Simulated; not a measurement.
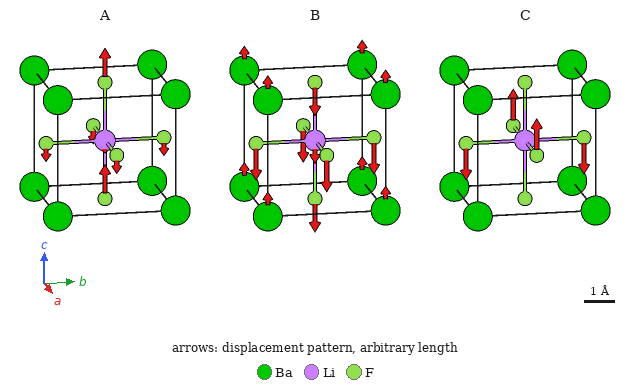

Three optical modes of crystalline BaLiF$_{3}$ (a generated structure) at the zone centre, in no order (one member of each degenerate set). The red arrows are the displacements of the atoms (eigenvector over the root of the mass), of arbitrary overall length and sign. A ball-and-stick model of the cell of the calculation, seen slightly off an axis. Only the shorter bonds are drawn.

Computed with DFT PBE, scalar-relativistic, plane waves, PAW. Settings: plane-wave cutoff 420 eV; k-point mesh 6 × 6 × 6; occupations fixed; no spin polarisation.

Frequencies are those without the non-analytic (LO–TO) term.

### Rank the modes by frequency, softest first.

B (107 cm⁻¹), C (168 cm⁻¹), A (308 cm⁻¹). B, T₁u: All motion is along c; the kinetic energy is shared as F 67 %, Ba 31 %, Li 2 %. C, T₂u: The Ba and Li atoms stay at rest; all motion is along c; atoms of one kind move against one another, with no net shift of their sublattice. A, T₁u: The Ba atoms hardly move; all motion is along c; it stretches short F–Li bonds (2.02 Å); the kinetic energy is shared as F 99 %, Li 1 %.

Run time: the PBE phonon run behind this took 4.1 min of wall time on one thread of Arm Neoverse V2, with a peak memory of 0.76 GiB. Command: `dft run input.yaml --threads 1 --pin off --max-ram 2048MiB --backend cpu --events-out ev --progress --plain --runs-dir out`. The host was shared, so the time is rough. The program was a development build.
